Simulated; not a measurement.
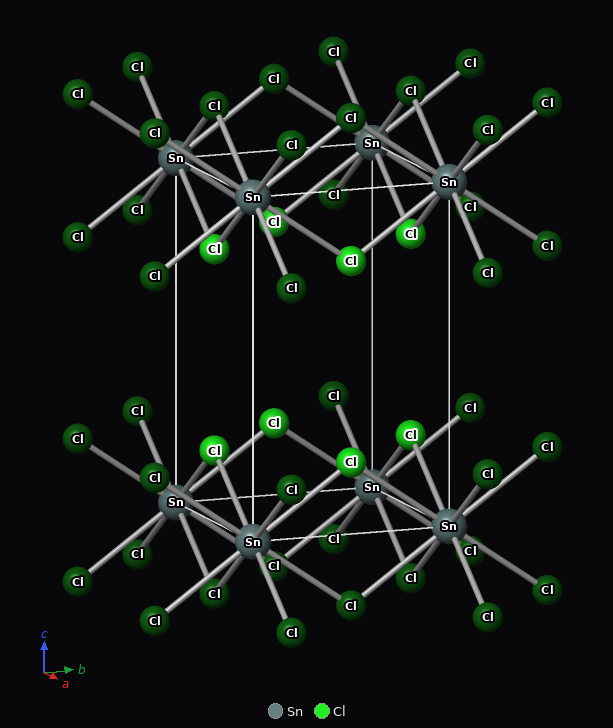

Structure drawing (ball-and-stick), viewed slightly off an axis. Thin lines show the conventional unit cell, with boundary atoms drawn in all their periodic places. Bonded atoms from the next cells complete the picture, in fainter colours.

SnCl$_{4}$, space group P4/mmm (No. 123), a = 4.488 Å, b = 4.488 Å, c = 7.480 Å, α = 90.00°, β = 90.00°, γ = 90.00°. Origin of the cell: a structure type filled with these elements by a generator (whether the compound takes this form wasn't checked). Earlier steps of the study may have refined or changed the cell and positions. A calculation with the program used it as input.

This one geometry was computed with an electronic-structure code (DFT, plane waves, PAW) at three levels of theory: LDA, r2SCAN and PBE.

Which level gives the highest pressure at this volume, and what does that say about its equilibrium volume?

Answer. Highest: PBE (0.0 GPa), which points to the largest equilibrium volume. Lowest, with the smallest volume: LDA (-3.2 GPa). Levels within 0.5 GPa of each other can't be told apart.

How does the band gap change with the level of theory?

Answer. All levels give a metal.

Collect the results in a table.

Answer.
| level | cutoff (eV) | k-mesh of the run's cell | gap (eV) | pressure (GPa) |
| --- | --- | --- | --- | --- |
| LDA | 420 | 8×8×6 | metal | -3.2 |
| r2SCAN | 500 | 8×8×6 | metal | -1.5 |
| PBE | 420 | 8×8×6 | metal | 0.0 |

Gaps are taken on the k-mesh, the band path or extra points of each run.

Wall-clock times with 5 atoms in the input: LDA single point, 48 s; PBE single point, 48 s; r2SCAN single point, 80 s. They ran on one thread of Intel Xeon Platinum 8488C (Sapphire Rapids). Launch command: `dft run input.yaml --threads 1 --pin off --max-ram 2048MiB --backend cpu --events-out ev --progress --plain --runs-dir out`. The times give a sense of scale, and aren't a controlled comparison. The hosts were shared, and the program was a development build.
